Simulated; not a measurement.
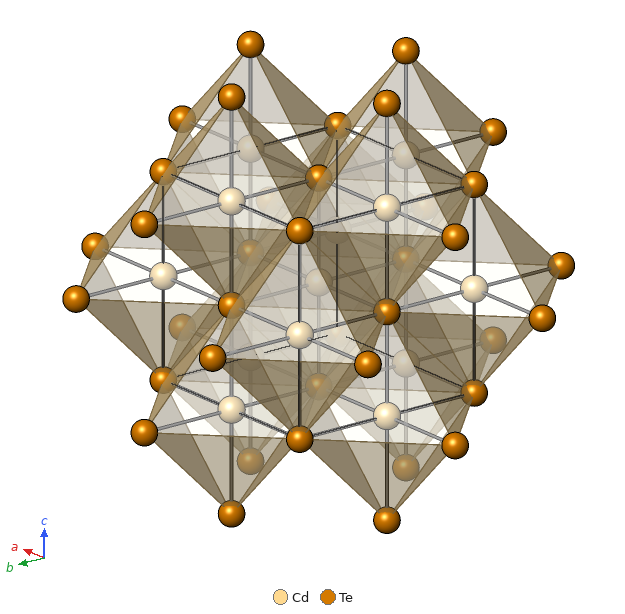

Drawn in the polyhedral manner and seen from a general direction. Thin lines show the conventional unit cell, with boundary atoms drawn in all their periodic places. A few atoms beyond the faces are included. Cell: a = 6.000 Å, b = 6.000 Å, c = 6.000 Å, α = 90.00°, β = 90.00°, γ = 90.00°.

Caption:

Chemical formula CdTe. It takes space group Fm-3m (No. 225) on a face-centred cubic lattice. It adopts the structure known as rock salt (NaCl type). Atoms per cell: 8 (4 Cd, 4 Te). The polyhedra are CdTe6 octahedra; they share corners and edges. The Cd atoms are each bonded to six Te in an octahedral arrangement at about 3.0 Å. About every Te there are six Cd in an octahedral arrangement at about 3.0 Å. The bonds build a three-dimensional framework.

The structure was taken from a structure type known for this compound. Earlier steps of the study may have refined or changed the cell and positions. The program was used for an electronic-structure calculation on it.

Time and hardware: the PBEsol phonon run behind this needed 84 s of wall time on 8 threads of Arm Neoverse V1, with a peak memory of 3.5 GiB. The host was shared, so the time is rough. The program was a development build.
